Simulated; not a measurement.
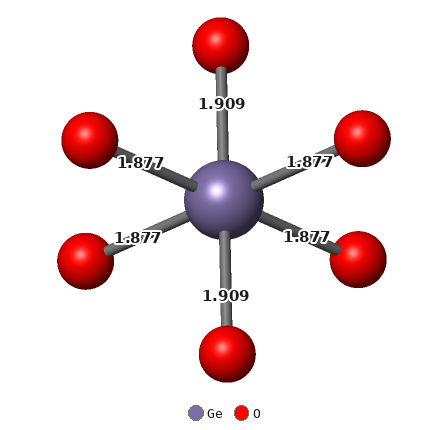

The surroundings of site Ge1 (at 0.000, 0.000, 0.000) in GeO2 (P4_2/mnm, No. 136), with bond lengths in Å.

Source of the atomic positions: coordinates from a relaxation with DFT, r2SCAN, plane waves, PAW; the starting structure was generated, so it need not be a known form of this composition.

```yaml
crystal:
  lattice:
    - [4.41045, 0.00000, 0.00000]
    - [0.00000, 4.41045, 0.00000]
    - [0.00000, 0.00000, 2.87003]
  atoms:
    - { symbol: Ge, position: [0.00000, 0.00000, 0.00000] }
    - { symbol: Ge, position: [0.50000, 0.50000, 0.50000] }
    - { symbol: O, position: [0.30600, 0.30600, 0.00000] }
    - { symbol: O, position: [0.19400, 0.80600, 0.50000] }
    - { symbol: O, position: [0.80600, 0.19400, 0.50000] }
    - { symbol: O, position: [0.69400, 0.69400, 0.00000] }
```

Bond valence s = exp((R0 − d)/b), R0 fitted to published crystal structures with b = 0.37 Å; R0 in Å: Ge4+–O 1.738.

Question: Calculate the bond-valence sum of Ge1 from the bonds drawn.

Answer: 4 × 0.687 + 2 × 0.630 = 4.01 v.u., against a formal valence of 4: a close match.

Question: And over the whole structure?

Answer:
```tsv
site	x, y, z	formal valence	bond-valence sum	difference
Ge1	0.000, 0.000, 0.000	+4	4.13	0.13
O1	0.306, 0.306, 0.000	−2	2.07	0.07
```

These sums include all anions within 5 Å. The global instability index (root mean square of the differences over all atoms) is 0.09 v.u.: little strain.

Time and hardware: the r2SCAN relaxation behind this (6 atoms in its input) needed 8.9 s (wall time) on 4 threads of Intel Xeon 6975P-C (Granite Rapids), with a peak memory of 0.6 GiB. Launch command: `dft run input.yaml --threads 4 --pin off --max-ram 7372MiB --backend cpu --events-out ev --progress --plain --runs-dir out`. The host was shared, so the time is rough. The program was a development build.
